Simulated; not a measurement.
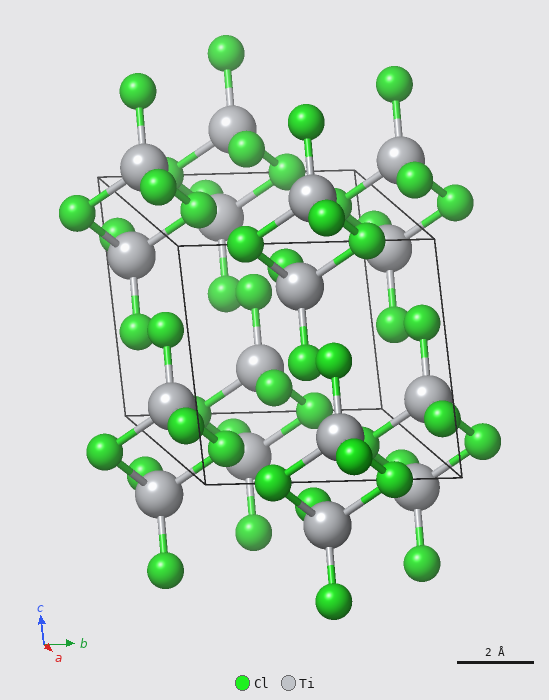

Ball-and-stick representation of a periodic structure, projected slightly off an axis. The lines enclose the conventional unit cell; boundary atoms appear with their images. Finite groups of bonded atoms are drawn whole. Cell: a = 11.96 Å, b = 6.86 Å, c = 7.06 Å, α = 90.00°, β = 125.69°, γ = 90.00°.

What is drawn is a generated cell, made by putting these elements into a known structure type (the compound may or may not exist in this form); it hasn't been relaxed. It went into a calculation with the program.

> What can be read from this drawing?

Chemical formula TiCl₃. Space group C2/m (No. 12), lattice base-centred monoclinic. One cell contains 4 Ti, 12 Cl, 16 atoms in all. The neighbours of Ti are four Cl in a distorted tetrahedral arrangement at about 2.1 to 2.3 Å. Cl takes three kinds of site: 4g with two Ti in a bent arrangement at about 2.3 Å; 4i with one Ti at about 2.1 Å; 4i with one Ti at about 2.1 Å. Some metal-metal contacts may not be counted. The bonds build separate Ti2Cl6 groups.

Electronic-structure method: DFT, PAW plane waves, r2SCAN+U. Parameters: wavefunction cutoff 500 eV, k-points about 0.37 Å⁻¹ apart, Fermi-Dirac smearing of 0.013 eV, U_eff = 4.81 eV on Ti d, around-mean-field double counting, collinear spins.

> Which atoms carry magnetic moments in this run, and how do they order?

The state reached is antiferromagnetic. Sizes: Ti 0.6 μB; net moment 0.0 μB in the run's cell of 8 atoms.

> Does it come out as a metal, or with a gap?

An insulator at this level, with a gap of 3.91 eV on the k-mesh.

> Give the Bader charge of each element.

Ti +1.80 e; Cl -0.64 to -0.56 e.

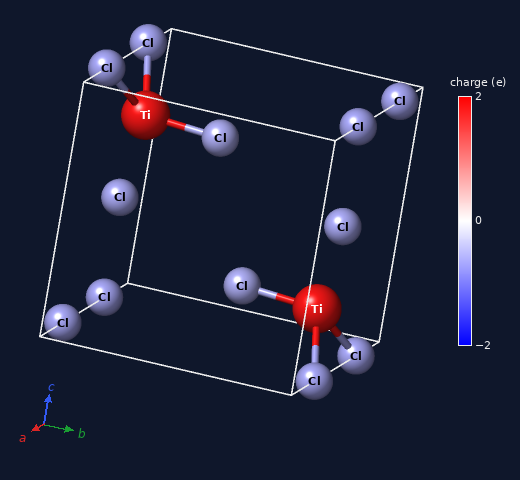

The atoms coloured by those charges. The run's cell of 8 atoms is drawn, so axes and origin can differ from the first picture.

> Has the structure come to rest?

No. The largest force is 2.28 eV/Å, on Cl. The pressure is 6.9 GPa, so the cell would expand. The stress isn't hydrostatic: its largest component is 9.3 GPa in size.

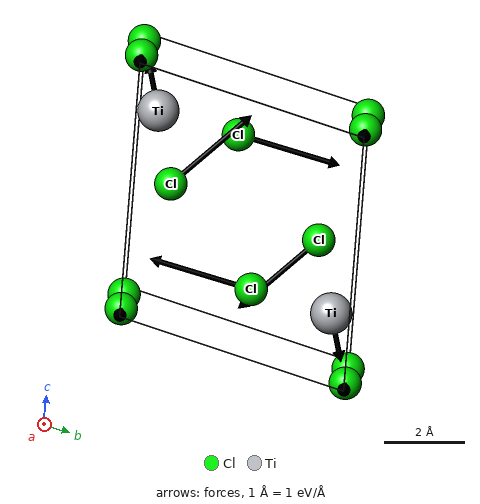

The forces as arrows. The run's cell of 8 atoms is drawn, so axes and origin can differ from the first picture.

The run behind this (8 atoms in its input) took 3.5 min of wall time on one thread (processor not recorded). The program was a development build.
